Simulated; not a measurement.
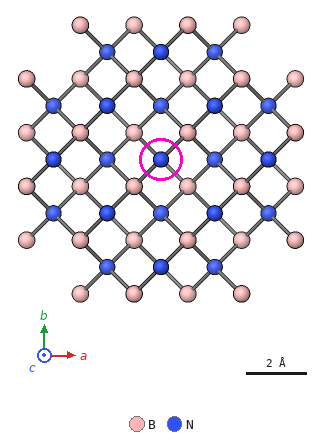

Perfect BN. A ball-and-stick model of the atoms within 5.4 Å of one point, in a slice 4.2 Å thick across the line of sight, seen along the c axis.

The calculation used an electronic-structure code, DFT, PBEsol, PAW, plane waves. (plane-wave cutoff 420 eV; k-point mesh 1 × 1 × 1; mesh shifted by (0.25, 0.25, 0.25); no spin polarisation) Fermi-Dirac smearing of 0.01 eV. A uniform background neutralises the charged cell. The axes drawn are those of the host's conventional cell.

An extra nitrogen atom is put between the host's atoms (an interstitial) at the ringed place, in charge state −3. The supercell has 64 sites, and the atoms are relaxed at the host's cell.

Question: Predict the relaxed surroundings of the defect.

Answer: The N atom starts at a place that has, in the undisturbed host, about 4 B at 1.56 Å, 6 N at 1.80 to 1.81 Å around it and ends with 4 B at 1.43 to 1.44 Å. Of the host's atoms, a nitrogen atom moves furthest from its site, by 0.24 Å.

The relaxed defect, seen from the same direction:

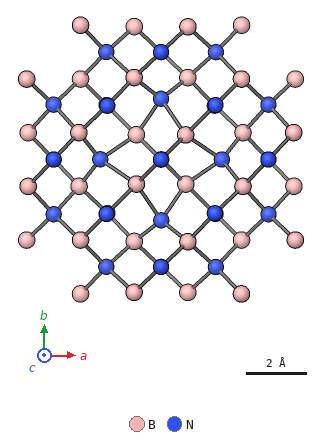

Limits of the set-up: the periodic images lie only 7.2 Å apart, so the values are limited by the cell's size; the cell is charged, on a uniform background, and energies carry no finite-size correction.

Time and hardware: the PBEsol relaxation behind this (65 atoms in its input) took 17 s on 7 threads of Arm Neoverse V2. Command: `dft run in.yaml --threads 7 --pin off --max-ram 13300MiB --runs-dir r --events-out ev --progress --plain`. The machine was shared, so the time is rough. The program was a development build.
